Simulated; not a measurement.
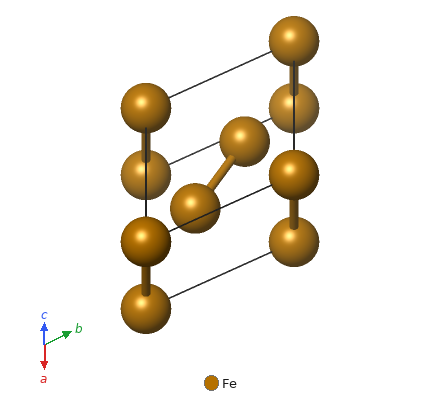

The structure, seen along [102]; the drawing may span several cells.

Given this structure, the geometry relaxed with the program, DFT, PBEsol, plane waves (420 eV) with PAW, scalar-relativistic; the starting structure was generated, so it need not be a known form of this composition, written in its standard cell:

```
CELL_PARAMETERS angstrom
3.80950 0.00000 0.00000
-1.90475 3.29912 0.00000
0.00000 0.00000 2.39300
ATOMIC_POSITIONS crystal
Fe 0.00000 0.00000 0.00000
Fe 0.33333 0.66667 0.50000
Fe 0.66667 0.33333 0.50000
```

### Predict the [102] zone-axis pattern (120 kV, kinematic, B = 1 Å²).

The spots form a rectangular net whose two shortest vectors correspond to d = 3.30 Å and 1.49 Å, 90.0° apart. They are 0 -1 0 (itself too weak to see) and -2 1 1. The pattern has symmetry 2mm. Reflections such as 0 1 0, 0 2 0, 0 4 0 are allowed by the space group alone, but for these atoms absent or too weak to see.

Strongest reflections with d > 0.80 Å, one of each family (|F|² from tabulated Gaussian fits of the electron scattering factors, times a small damping for the curvature of the Ewald sphere):

```
    hkl  d (Å)  I (strongest = 100)
  0 3 0  1.100                  100
 2 0 -1  1.358                   84
 2 1 -1  1.106                   45
2 -1 -1  1.490                   27
 2 2 -1  0.885                    5
```

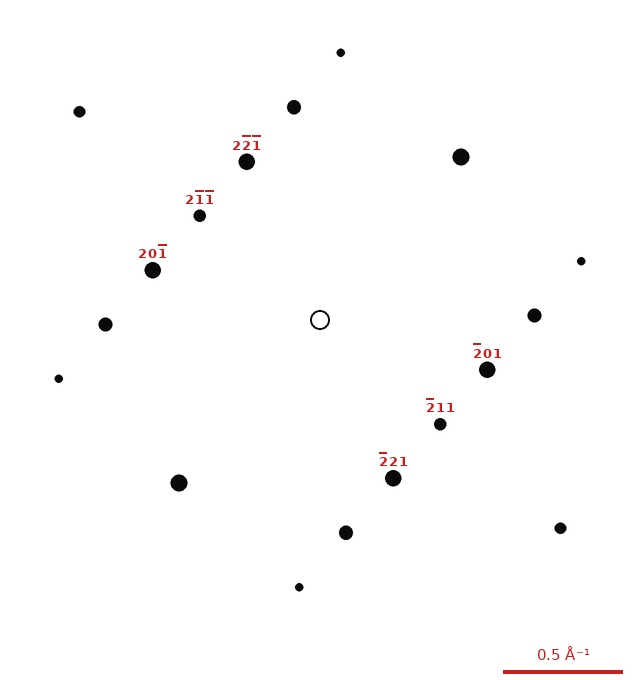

Calculated pattern, seen from the source side with [102] pointing towards the source.

The PBEsol relaxation behind this (3 atoms in its input) needed 20 s of wall time on 2 threads of Intel Xeon Platinum 8488C (Sapphire Rapids). Command: `dft run input.yaml --threads 2 --pin off --max-ram 5120MiB --backend cpu --events-out ev --progress --plain --runs-dir out`. The host was shared, and the program was a development build.
